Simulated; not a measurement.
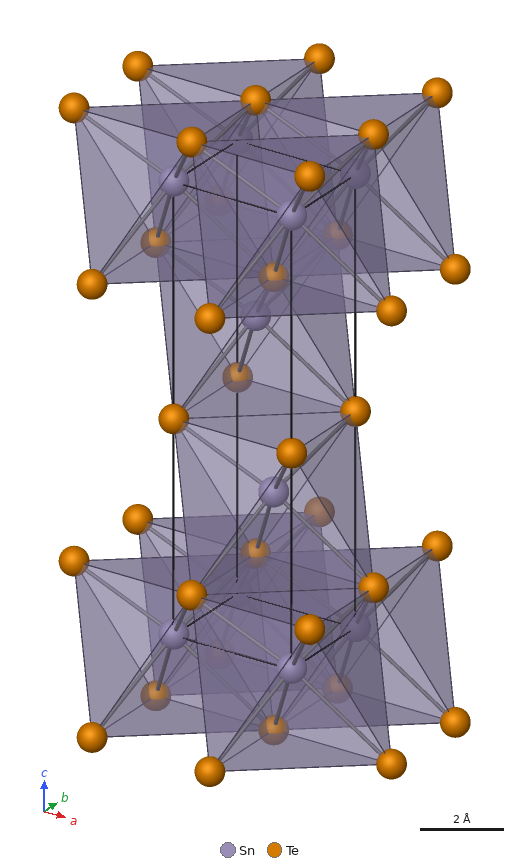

Structure drawing (polyhedral), viewed slightly off an axis. The lines enclose the conventional unit cell; boundary atoms appear with their images. Some atoms of the next cells are drawn as well.

SnTe, space group R3m (No. 160), a = 4.490 Å, b = 4.490 Å, c = 11.378 Å, α = 90.00°, β = 90.00°, γ = 120.00°. Provenance: a structure type filled with these elements by a generator (whether the compound takes this form wasn't checked). Earlier steps of the study may have refined or changed the cell and positions. A calculation with the program used it as input.

This one geometry was computed with an electronic-structure code (DFT, plane waves, PAW) at five levels of theory: PBE with spin-orbit coupling, PBE0, PBE, HSE06 and r2SCAN. It was relaxed beforehand with r2SCAN.

How does the band gap change with the level of theory?

Answer. PBE with spin-orbit coupling: a gap of 0.22 eV, direct; PBE: a gap of 0.35 eV, direct; r2SCAN: a gap of 0.44 eV, direct; HSE06: a gap of 0.55 eV, direct; PBE0: a gap of 1.05 eV, direct.

Collect the results in a table.

Answer.
| level | cutoff (eV) | k-mesh of the run's cell | gap (eV) | pressure (GPa) |
| --- | --- | --- | --- | --- |
| PBE with spin-orbit coupling | 420 | 8×8×8 | 0.22 | 0.7 |
| PBE0 | 420 | 6×6×6 | 1.05 | -0.3 |
| PBE | 420 | 8×8×8 | 0.35 | 0.7 |
| HSE06 | 420 | 6×6×6 | 0.55 | -0.4 |
| r2SCAN | 500 | 8×8×8 | 0.44 | 0.0 |

Gaps are taken on the k-mesh, the band path or extra points of each run.

Cost: 5 timed runs behind this (inputs of 2 atoms) took 4.7 to 75 s of wall time each (median 43 s), on 2 threads of AMD EPYC 7R13 (Zen 3), plus one NVIDIA H100 GPU for 3 of the runs. For example: PBE band structure, 4.7 s on 2 threads; PBE0 single point, 75 s on one NVIDIA H100 GPU, with 2 threads. Each time covers all that its run computed. The hosts were shared with other jobs. The program was a development build.
